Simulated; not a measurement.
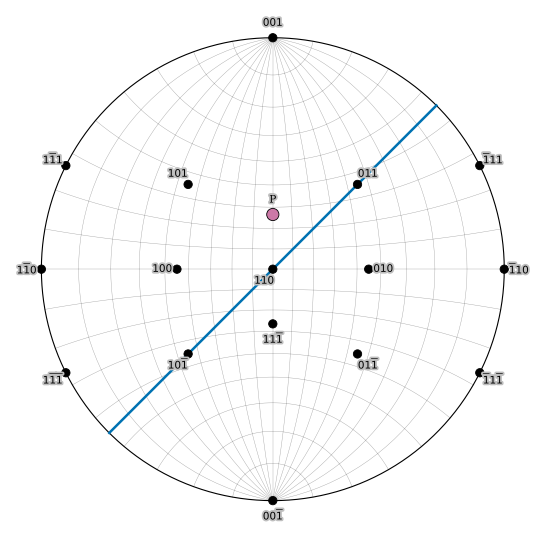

Stereographic projection of plane normals (upper hemisphere) centred on (1 1 0). Crystal: In2SbAs, coordinates from a relaxation with DFT, r2SCAN, plane waves, PAW; the starting structure was generated, so it need not be a known form of this composition. The drawing is computed from the coordinates (standard cell, symmetry found to 0.002 Å).

a = 4.482 Å, b = 4.482 Å, c = 6.333 Å, α = 90.00°, β = 90.00°, γ = 90.00°.

> Index the pole marked P.

P is (1 1 1), 26.6° from the centre.

> Which zone does the coloured great circle trace?

The zone [1 −1 1]: its poles satisfy h − k + l = 0.

> What is the angle between the normals of (1 −1 1) and (0 0 −1), and what are their d_hkl = 1/|g|?

116.6°; d = 2.834 Å and 6.333 Å.

The r2SCAN relaxation behind this (4 atoms in its input) took 74 s (wall time) on 2 threads (processor not recorded). The program was a development build.
